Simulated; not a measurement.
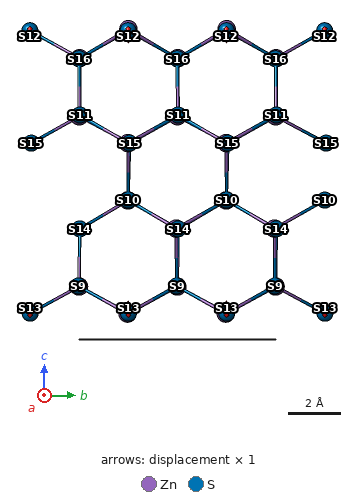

This is a relaxation of a slab of composition Zn$_{8}$S$_{8}$. The starting structure is drawn; red arrows show the displacements, at their true length.

A ball-and-stick model of the 1 × 2 repeat of the cell, outlined in the plane, without the vacuum (origin shifted), seen along the a axis.

Method: DFT, PBEsol, PAW, plane waves. (plane-wave cutoff 420 eV; k-point mesh 4 × 6 × 1; no spin polarisation; atoms relaxed in a fixed cell; force threshold 0.03 eV/Å; at most 80 steps)

### Which element moves most?

Zinc: up to 0.64 Å, against 0.20 Å for sulfur.

### Describe the change and its energy.

A Zn atom moves most relative to the structure's centre: 0.64 Å at 29° to the normal (−c side). By element the largest moves are Zn 0.64 Å, S 0.20 Å. The cell doesn't change. Near-neighbour distances that change, for instance: S–Zn 2.315 → 2.197 Å, S–Zn 2.283 → 2.380 Å, S–Zn 2.239 → 2.313 Å, S–Zn 2.343 → 2.277 Å. Among the angles between lasting bonds that change: Zn–S–Zn 110.7° → 94.4°, Zn–S–Zn 110.3° → 94.5°, Zn–S–Zn 111.6° → 95.8°. The energy falls by 1.228 eV per cell of the calculation in 4 geometry steps. The largest force component goes from 1.4 to 0.013 eV/Å.

The PBEsol relaxation behind this (16 atoms in its input) took 3.4 s (wall time) on one NVIDIA GB200 GPU, with 8 threads of Arm Neoverse V2. The command was `dft run in.yaml --threads 8 --pin off --max-ram 118750MiB --runs-dir r --events-out ev --progress --plain --backend cuda --devices 0, --max-vram 170GiB`. The host was shared, so the time is rough. The program was a development build.
